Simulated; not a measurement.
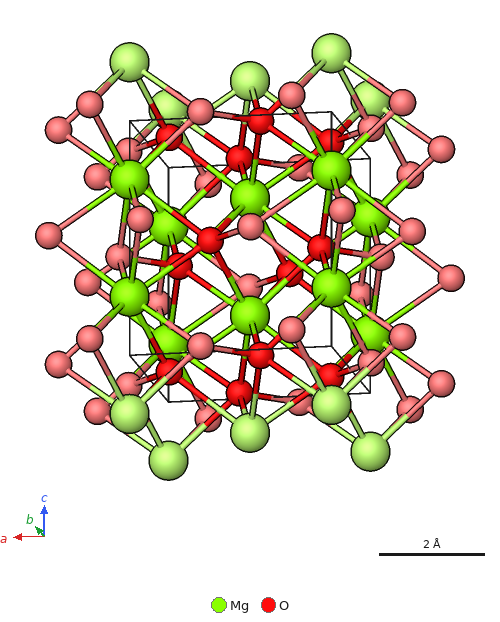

Figure 1. The input geometry (ball-and-stick view of the cell 2 times as large as that of the calculation, set on its symmetry axes, seen at an oblique angle; neighbours outside the cell are drawn fainter). Near neighbours in the crystal (not all of them lie inside the picture): Mg has 8 O at 1.94 Å; O has 4 Mg at 1.94 Å and 1 O at 1.38 Å.

Run report: MgO₂, geometry relaxation

System: MgO₂ (I4/mcm, 6 atoms in the cell).
Method: DFT PBE, scalar-relativistic, plane waves, PAW, no spin polarisation.

The structure was built on a prototype by a generator; it need not be a known phase.

## The program's output
```
Engine: dft, x86_64-unknown-linux-gnu
Pseudopotentials: kind: paw
Pseudopotential: Mg, paw, valence charge 10, recommended cutoff 420 eV (normal), Mg.paw
Pseudopotential: O, paw, valence charge 6, recommended cutoff 420 eV (normal), O.paw
Functional definition: PBE
  parameter kappa = 0.804
  parameter beta = 0.06672455060314922
  exchange = pbe_x(kappa = kappa, mu = beta*pi^2/3)
  correlation = pbe_c(beta = beta)
Crystal: 6 atoms, lattice volume = 35.711 Å³
Basis set: ecut = 420 eV, 699 PW (Γ), exchange–correlation on 50×50×50 points (8 copies of the dense FFT grid, shifted against one another)
Bands: 28, of which v1, the nominal top of the filled ones, is band 22 counted from 1 (21 counted from 0)
Symmetry: 16 space group operations
Space group: I4/mcm (ITA 140), of the structure as read, at distance tolerance 3.3e-5 Å
k-points: 59 of 512
Non-local potential: Mg, projectors of the file, l = 0: 3, l = 1: 2, l = 2: 1
Non-local potential: O, projectors of the file, l = 0: 2, l = 1: 2, l = 2: 1
PAW form: soft (Blöchl's): semilocal exchange-correlation on the pseudo side does not see the compensation charge
PAW one-centre angular grid: Mg, 110 points (default); XC on 64 Gauss nodes
PAW one-centre angular grid: O, 110 points (default); XC on 64 Gauss nodes
Initial density: superposition of atomic densities (neutral atoms: chi_scale 0, normalization atom), corrected by the library's trained network
Initial wavefunctions: pseudopotential atomic-orbital guess
Functional: x = pbe(κ = 0.804, μ = 0.2195149727645171), c = pbe(β = 0.06672455060314922)
SCF iter   1: F=—  HF=-6110.966418 eV  |F-HF|=—  |Δ(HF+E_count)|=         —  Δρ=1.21e-2  dr2=2.39e-2  ethr=1.77e-3  ⟨swp⟩=4.9  Hψ=6445  notcnv=0  defer=234
preconditioner: auto → none  [insulator: Δε(μ)=4.049 eV  Ē_g=20.050 eV  n_scr=14 (ndim 8)  ℏωp=32.9 eV  f_vac=0.000  ε∞_Penn≈3.7]
SCF iter   2: F=—  HF=-6110.962554 eV  |F-HF|=—  |Δ(HF+E_count)|=   3.86e-3  Δρ=4.20e-3  dr2=2.44e-3  ethr=5.44e-5  ⟨swp⟩=2.5  Hψ=2990  notcnv=0  defer=236
SCF iter   3: F=—  HF=-6110.963145 eV  |F-HF|=—  |Δ(HF+E_count)|=   5.91e-4  Δρ=1.56e-3  dr2=3.31e-4  ethr=5.55e-6  ⟨swp⟩=2.2  Hψ=2270  notcnv=0  defer=236
SCF iter   4: F=—  HF=-6110.963306 eV  |F-HF|=—  |Δ(HF+E_count)|=   1.61e-4  Δρ=1.64e-4  dr2=2.63e-6  ethr=7.51e-7  ⟨swp⟩=2.0  Hψ=2317  notcnv=0  defer=236
SCF iter   5: F=—  HF=-6110.963330 eV  |F-HF|=—  |Δ(HF+E_count)|=   2.40e-5  Δρ=3.46e-5  dr2=1.20e-7  ethr=5.98e-9  ⟨swp⟩=2.0  Hψ=2735  notcnv=0  defer=103
SCF iter   6: F=-6110.963330 eV  HF=-6110.963330 eV  |F-HF|=5.91e-11  |Δ(HF+E_count)|=   7.55e-8  Δρ=4.10e-6  dr2=2.09e-9  ethr=2.27e-10  ⟨swp⟩=12.9  Hψ=12335  notcnv=0
SCF 1 converged in 6 iterations: F = -6110.963330 eV  dr2 = 2.09e-9
  greatest PAW one-centre occupation: 1.001 electrons in one spin orbital (limit 2), on the Mg atom at site 1 (counted from 0), in its partial waves of l = 1
relax step   1: F+E_penalty+E_count = -6110.96332998 eV  Δ(F+E_penalty+E_count) = +0.000e0 eV  max|allowed force component| = 1.875e-4 eV/Å  Δτ_max = 0.0000 Å  P = +133.319 GPa  Ω = 35.711 Å³  (6 SCF iters, dr2 threshold 1.00e-7 eV, accepted)
Crystal: 6 atoms, lattice volume = 35.689 Å³
Initial density: handed on by an earlier stage of this run
Initial wavefunctions: those handed on with the density
iter 1 solved again at ethr=1.69e-8 eV; its pass at ethr=3.10e-3 eV (dr2=7.45e-6 eV) is discarded
SCF iter   1: F=—  HF=-6110.945557 eV  |F-HF|=—  |Δ(HF+E_count)|=         —  Δρ=1.90e-4  dr2=6.68e-6  ethr=1.69e-8  ⟨swp⟩=2.0  Hψ=6862  notcnv=0  defer=98
preconditioner: auto → none  [insulator: Δε(μ)=4.089 eV  Ē_g=20.089 eV  n_scr=14 (ndim 8)  ℏωp=32.9 eV  f_vac=0.000  ε∞_Penn≈3.7]
SCF iter   2: F=-6110.945573 eV  HF=-6110.945574 eV  |F-HF|=1.09e-7  |Δ(HF+E_count)|=   1.62e-5  Δρ=5.17e-5  dr2=4.06e-7  ethr=1.36e-9  ⟨swp⟩=10.2  Hψ=12725  notcnv=0
SCF 2 converged in 2 iterations: F = -6110.945573 eV  dr2 = 4.06e-7
relax step   2: F+E_penalty+E_count = -6110.94557346 eV  Δ(F+E_penalty+E_count) = +1.776e-2 eV  max|allowed force component| = 2.124e-3 eV/Å  Δτ_max = 0.0001 Å  P = +133.725 GPa  Ω = 35.689 Å³  energy of the carried Pulay correction = +1.573e-4 eV  (2 SCF iters, dr2 threshold 6.00e-7 eV, accepted)
Crystal: 6 atoms, lattice volume = 35.675 Å³
iter 1 solved again at ethr=1.13e-8 eV; its pass at ethr=3.10e-3 eV (dr2=4.97e-6 eV) is discarded
SCF iter   1: F=—  HF=-6110.933412 eV  |F-HF|=—  |Δ(HF+E_count)|=         —  Δρ=1.66e-4  dr2=4.74e-6  ethr=1.13e-8  ⟨swp⟩=2.4  Hψ=6591  notcnv=0  defer=55
preconditioner: auto → none  [insulator: Δε(μ)=4.090 eV  Ē_g=20.094 eV  n_scr=14 (ndim 8)  ℏωp=32.9 eV  f_vac=0.000  ε∞_Penn≈3.7]
SCF iter   2: F=—  HF=-6110.933429 eV  |F-HF|=—  |Δ(HF+E_count)|=   1.72e-5  Δρ=5.79e-5  dr2=4.20e-7  ethr=1.08e-8  ⟨swp⟩=2.2  Hψ=2247  notcnv=0  defer=55
SCF iter   3: F=-6110.933429 eV  HF=-6110.933429 eV  |F-HF|=8.95e-9  |Δ(HF+E_count)|=   1.41e-8  Δρ=1.39e-5  dr2=1.84e-8  ethr=5.44e-10  ⟨swp⟩=10.5  Hψ=11575  notcnv=0
SCF 3 converged in 3 iterations: F = -6110.933429 eV  dr2 = 1.84e-8
relax step   3: F+E_penalty+E_count = -6110.93342892 eV  Δ(F+E_penalty+E_count) = +1.214e-2 eV  max|allowed force component| = 9.587e-4 eV/Å  Δτ_max = 0.0001 Å  P = +133.994 GPa  Ω = 35.675 Å³  energy of the carried Pulay correction = +2.717e-4 eV  (3 SCF iters, dr2 threshold 2.39e-7 eV, accepted)
Initial wavefunctions: pseudopotential atomic-orbital guess (no wavefunctions were taken with the density)
iter 1 solved again at ethr=2.94e-8 eV; its pass at ethr=3.10e-3 eV (dr2=1.29e-5 eV) is discarded
SCF iter   1: F=—  HF=-6110.933127 eV  |F-HF|=—  |Δ(HF+E_count)|=         —  Δρ=2.08e-5  dr2=2.89e-8  ethr=2.94e-8  ⟨swp⟩=3.3  Hψ=10949  notcnv=0  defer=236
preconditioner: auto → none  [insulator: Δε(μ)=4.089 eV  Ē_g=20.095 eV  n_scr=14 (ndim 8)  ℏωp=32.9 eV  f_vac=0.000  ε∞_Penn≈3.7]
SCF iter   2: F=—  HF=-6110.933147 eV  |F-HF|=—  |Δ(HF+E_count)|=   1.99e-5  Δρ=1.01e-5  dr2=7.53e-9  ethr=6.57e-11  ⟨swp⟩=2.0  Hψ=2779  notcnv=0  defer=234
SCF iter   3: F=—  HF=-6110.933147 eV  |F-HF|=—  |Δ(HF+E_count)|=   4.22e-9  Δρ=1.74e-6  dr2=5.60e-10  ethr=1.71e-11  ⟨swp⟩=2.5  Hψ=2408  notcnv=0  defer=234
SCF iter   4: F=-6110.933147 eV  HF=-6110.933147 eV  |F-HF|=1.82e-12  |Δ(HF+E_count)|=  2.00e-10  Δρ=1.99e-7  dr2=3.87e-12  ethr=1.00e-12  ⟨swp⟩=11.8  Hψ=9799  notcnv=0
SCF 4 converged in 4 iterations: F = -6110.933147 eV  dr2 = 3.87e-12
relax step   4: F+E_penalty+E_count = -6110.93314735 eV  Δ(F+E_penalty+E_count) = +2.816e-4 eV  max|allowed force component| = 1.029e-3 eV/Å  Δτ_max = 0.0000 Å  P = +133.981 GPa  Ω = 35.675 Å³  stress off target by 3.62e-2 GPa  SCF on the basis re-selected at this cell (its energy is not comparable with the rows above)  (4 SCF iters)
```

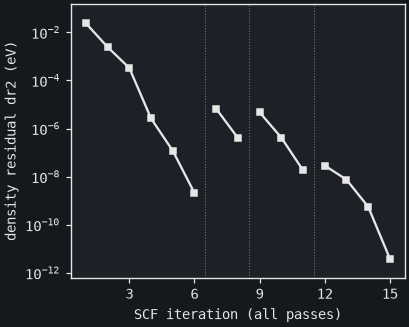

Figure 2. Convergence of the self-consistent field: density residual dr2 against the SCF iteration. The dotted lines part the SCF passes of the relaxation: geometry steps, rejected trials and re-solves on a re-selected basis. The passes take 6, 2, 3 and 4 iterations.

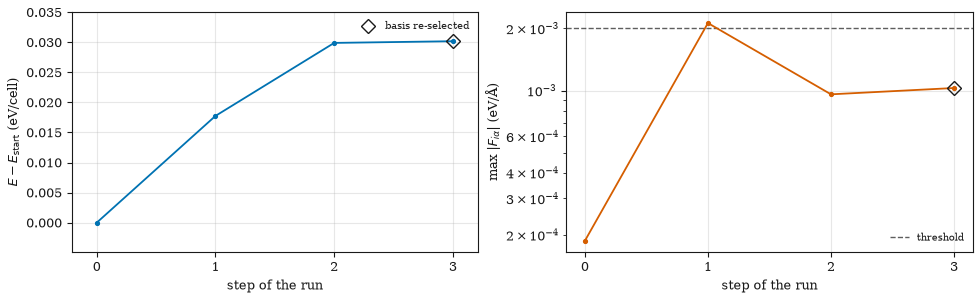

Figure 3. Progress of the relaxation, step by step (the first geometry is step 0 here and step 1 in the log). The atoms keep their places relative to the cell (all moves are under 0.005 Å). The volume changes by −0.1 %, with a = b 3.935 → 3.933 Å (0.0 %), c 4.612 → 4.611 Å (0.0 %). The space group stays I4/mcm (No. 140). After 2 geometry steps the energy has risen by 29.9 meV per cell of the calculation. With the target pressure of 134 GPa, the enthalpy E + pV changes by −0.4 meV per cell of the calculation. Largest force component: 0.00019 eV/Å at the start, 0.001 eV/Å at the end. The pressure goes from 133.32 to 133.98 GPa. A last SCF at the same geometry on a re-selected plane-wave basis shifts the energy by +0.3 meV per cell of the calculation. (Atoms are counted from 1 in the order of the input.)

```
basis re-selected at this cell: Δ(F+E_penalty+E_count) = +2.816e-4 eV, ΔP = -0.013 GPa vs the last step (what re-selecting the basis moved, of the pressure what is left beyond the Pulay correction that the steps carried, after the strain that the cell walked since its last selection, with what the two solves' SCF thresholds leave and, on support functions, any second-order correction that the steps lacked; it is no measure of the basis error at this ecutwfc). This SCF's stress stands 3.62e-2 GPa from its target on what of the cell is left free (relax.cell.stress_tol is 6.70e-2 GPa) and its largest allowed force component is 1.03e-3 eV/Å (relax.f_tol is 2.00e-3 eV/Å): within both
SCF converged after 4 iterations
Free energy (F): -6110.933147 eV
Harris-Foulkes:  -6110.933147 eV  (|F-HF|=1.82e-12)
Internal energy: -6110.933147 eV  (E = F + TS)
E sigma→0 (E₀):  -6110.933147 eV
Fermi energy:    15.959072 eV
--- Per-component energies (eV) ---
  E_band       = -369.030137
  E_kinetic    = 898.883333
  E_local      = -3107.993881  (includes V_loc(G=0)·N_el)
  E_nonlocal   = 387.271632
  E_hartree    = 1056.766271
  E_xc         = -366.576752
  E_vxc        = -469.967416  (∫ρ·V_xc dr)
  E_paw        = -1215.235199  (= ΣΔE_a)
  E_vpaw       = -190.766016  (= ΣTr[D̂ρ^β])
  E_aug_tail   = 0.009649  (compensation charges beyond the density's cutoff)
  E_ewald      = -3764.058200
  E_smearing   = -0.000000  (= −TS)
  E_closure    = 0.000000  (closes the sum)
  Σ components = -6110.933147   (vs F -6110.933147, Δ=0.00e0)
--- Forces (eV/Å), atoms counted from 1 ---
  atom   1  Mg     0.00000000     0.00000000     0.00000000
  atom   2  Mg    -0.00000000     0.00000000    -0.00000000
  atom   3  O      0.00102864     0.00102864     0.00000000
  atom   4  O     -0.00102864     0.00102864     0.00000000
  atom   5  O     -0.00102864    -0.00102864    -0.00000000
  atom   6  O      0.00102864    -0.00102864    -0.00000000
  max |Σ_I F_I| component: 1.30e-18 eV/Å
--- Stress (GPa, compression-positive) ---
      133.990333      -0.000000       0.000000
       -0.000000     133.990333      -0.000000
        0.000000      -0.000000     133.963805
  P = ⅓ Tr σ = 133.9815 GPa (1339.815 kbar)
--- Band table (eV; the first three rows and the last of 59) ---
  k-point 0: bands = ["-58.2033", "-58.1189", "-25.2587", "-24.9127", "-24.9127", "-24.9001", "-24.9001", "-24.8071", "-10.4458", "-6.9260", "-0.8368", "-0.8368", "6.6382", "6.7270", "7.8214", "8.3427", "8.3427", "10.2470", "11.0996", "11.8626", "11.8626", "15.3725", "21.5409", "21.5409", "24.9565", "27.8933", "29.8604", "30.6162"]
  k-point 1: bands = ["-58.2020", "-58.1200", "-25.2633", "-24.9215", "-24.9149", "-24.8993", "-24.8982", "-24.8056", "-10.2798", "-7.1057", "-0.8658", "-0.8070", "5.5617", "6.7637", "7.5370", "8.2820", "9.8219", "10.7067", "11.1186", "11.7502", "12.3259", "15.0274", "20.8641", "21.5053", "25.2336", "27.8625", "29.4247", "30.4573"]
  k-point 2: bands = ["-58.1988", "-58.1227", "-25.2744", "-24.9728", "-24.9204", "-24.8936", "-24.8671", "-24.8022", "-9.8345", "-7.4854", "-1.1973", "-0.9351", "5.2549", "6.9544", "6.9984", "8.3109", "11.0406", "11.2310", "11.4857", "11.7282", "13.2296", "14.1922", "20.0483", "21.4066", "25.9122", "27.4738", "29.1092", "30.3332"]
  k-point 58: bands = ["-58.1856", "-58.1342", "-25.3321", "-25.0118", "-25.0118", "-24.8308", "-24.8308", "-24.7887", "-8.7280", "-8.0755", "-1.5647", "-1.5647", "4.6059", "7.7286", "7.9061", "8.5697", "8.7338", "8.7338", "11.6571", "14.2341", "14.2341", "15.9591", "21.2992", "21.2992", "28.5585", "29.2074", "29.6985", "30.0491"]
--- Relaxed structure (3 steps of the walk, 3 accepted, 1 SCFs on fresh bases) ---
  F+E_penalty+E_count = -6110.93314735 eV   max|allowed force component| = 1.029e-3 eV/Å   (the final SCF, on the basis selected at the relaxed cell)
  cell:  # Å, volume = 35.6748 Å³
    - [-1.9667466217430056, 1.9667466217430056, 2.305707145031717]
    - [1.9667466217430056, -1.9667466217430056, 2.305707145031717]
    - [1.9667466217430056, 1.9667466217430056, -2.305707145031717]
  atoms:
    - { symbol: Mg, position: [0.25, 0.25, -5.739512816727472e-22] }
    - { symbol: Mg, position: [0.75, 0.75, -5.739512816727481e-22] }
    - { symbol: O, position: [0.12443710521375481, 0.6244371052137548, 0.7488742104275096] }
    - { symbol: O, position: [0.624437105213755, 0.8755628947862452, 0.4999999999999999] }
    - { symbol: O, position: [0.875562894786245, 0.3755628947862452, 0.25112578957249027] }
    - { symbol: O, position: [0.37556289478624516, 0.1244371052137548, 0.49999999999999994] }
```

## Trajectory as extended XYZ (Å, eV, eV/Å), 4 frames, from step=1 to step=4
```
6
Lattice="-1.9677 1.9677 2.3058 1.9677 -1.9677 2.3058 1.9677 1.9677 -2.3058" Properties=species:S:1:pos:R:3:forces:R:3 step=1 energy=-6110.96333 pressure_GPa=133.32
Mg    0.0000    0.0000    1.1529    0.0000   0.0000   0.0000
Mg    0.0000    0.0000    3.4586    0.0000   0.0000   0.0000
O     2.4573    0.4896    0.0000    0.0002   0.0002   0.0000
O     1.4781    0.4896    2.3058   -0.0002   0.0002   0.0000
O    -0.4896    1.4781    2.3058   -0.0002  -0.0002   0.0000
O     0.4896    1.4781    0.0000    0.0002  -0.0002   0.0000
6
Lattice="-1.9671 1.9671 2.3058 1.9671 -1.9671 2.3058 1.9671 1.9671 -2.3058" Properties=species:S:1:pos:R:3:forces:R:3 step=2 energy=-6110.94557 pressure_GPa=133.72
Mg    0.0000    0.0000    1.1529    0.0000   0.0000   0.0000
Mg    0.0000    0.0000    3.4587    0.0000   0.0000   0.0000
O     2.4566    0.4895    0.0000    0.0021   0.0021   0.0000
O     1.4776    0.4895    2.3058   -0.0021   0.0021   0.0000
O    -0.4895    1.4776    2.3058   -0.0021  -0.0021   0.0000
O     0.4895    1.4776    0.0000    0.0021  -0.0021   0.0000
6
Lattice="-1.9667 1.9667 2.3057 1.9667 -1.9667 2.3057 1.9667 1.9667 -2.3057" Properties=species:S:1:pos:R:3:forces:R:3 step=3 energy=-6110.93343 pressure_GPa=133.99
Mg    0.0000    0.0000    1.1529    0.0000   0.0000   0.0000
Mg    0.0000    0.0000    3.4586    0.0000   0.0000   0.0000
O     2.4562    0.4895    0.0000    0.0010   0.0010   0.0000
O     1.4773    0.4895    2.3057   -0.0010   0.0010   0.0000
O    -0.4895    1.4773    2.3057   -0.0010  -0.0010   0.0000
O     0.4895    1.4773    0.0000    0.0010  -0.0010   0.0000
6
Lattice="-1.9667 1.9667 2.3057 1.9667 -1.9667 2.3057 1.9667 1.9667 -2.3057" Properties=species:S:1:pos:R:3:forces:R:3 step=4 energy=-6110.93315 pressure_GPa=133.98
Mg    0.0000    0.0000    1.1529    0.0000   0.0000   0.0000
Mg    0.0000    0.0000    3.4586    0.0000   0.0000   0.0000
O     2.4562    0.4895    0.0000    0.0010   0.0010   0.0000
O     1.4773    0.4895    2.3057   -0.0010   0.0010   0.0000
O    -0.4895    1.4773    2.3057   -0.0010  -0.0010   0.0000
O     0.4895    1.4773    0.0000    0.0010  -0.0010   0.0000
```

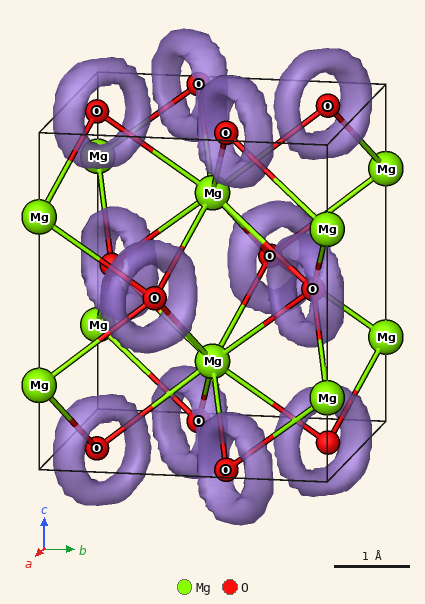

Figure 4. Isosurface of the electron localisation function at 0.85 (purple), seen slightly off an axis. Only the valence region is drawn (cores and ρ < 0.01 e/Å³ removed). Sticks mark near contacts. The outline is the cell set on symmetry axes. Profiles from the grid: O–O (1.38 Å): the ELF peaks at about 0.75 between the atoms (a shared electron pair). Mg–O (1.94 Å): the ELF is about 0.35 at the midpoint. The plotted fields are those of the smooth pseudo-waves, so they aren't physical inside the PAW spheres.

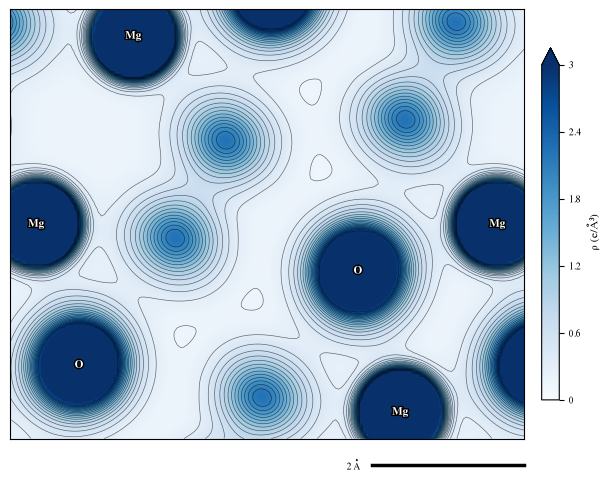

Figure 5. Valence electron density on the (111) plane of the conventional cell. Atoms in the plane: Mg and O. Mg–O (1.94 Å): the density is about 0.49 e/Å³ at the midpoint. Away from the nuclei the density in this plane falls to 0.14 e/Å³ at its lowest.

This output came from the following input.

## The input
```yaml
crystal:
  lattice:
    - [-1.9677232181, 1.9677232181, 2.3057555293]
    - [1.9677232181, -1.9677232181, 2.3057555293]
    - [1.9677232181, 1.9677232181, -2.3057555293]
  atoms:
    - { symbol: Mg, position: [0.25, 0.25, 0.0] }
    - { symbol: Mg, position: [0.75, 0.75, 0.0] }
    - { symbol: O, position: [0.1244133372, 0.6244133372, 0.7488266744] }
    - { symbol: O, position: [0.6244133372, 0.8755866628, 0.5] }
    - { symbol: O, position: [0.8755866628, 0.3755866628, 0.2511733256] }
    - { symbol: O, position: [0.3755866628, 0.1244133372, 0.5] }
basis:
  ecutwfc: 420
kpoints:
  mp_grid: { grid: [8, 8, 8] }
hamiltonian:
  xc: pbe
scf:
  occupations: { method: fixed }
output:
  forces: true
  stress: true
  eigenvalues: true
  write_density: true
  write_potential: true
  elf: true
  volumetric_format: npy
relax:
  adjacent_minimum: "off"
  f_tol: 0.002
  max_steps: 60
  cell: { stress_tol: 0.067, p_target: 134.0 }
```

Run as:
```bash
dft run input.yaml --threads 2 --pin off --max-ram 5120MiB --backend cpu --events-out ev --progress --plain --runs-dir out
```

## Results in brief

- outcome: converged
- space group (tolerance 0.01 Å): I4/mcm (140)
- electrons treated: 44
- free energy: −6110.9331 eV
- Fermi energy: 15.959 eV
- gap on the k-point mesh: 4.09 eV
- pressure: 133.98 GPa
- final volume: 35.67 Å³
- largest force (length of the vector) at the end: 0.001 eV/Å
- final cell: a = 3.613 Å, b = 3.613 Å, c = 3.613 Å, α = 114.04°, β = 114.04°, γ = 100.68°
- hardware: 2 threads of Intel Xeon (Sapphire Rapids), 192 GiB of memory available, shared host
- wall time: 6.6 s (CPU time 12 s)
- peak memory: 0.41 GiB

## Notes

The cell was relaxed to the target pressure of the input; what is minimised is then the enthalpy E + pV.
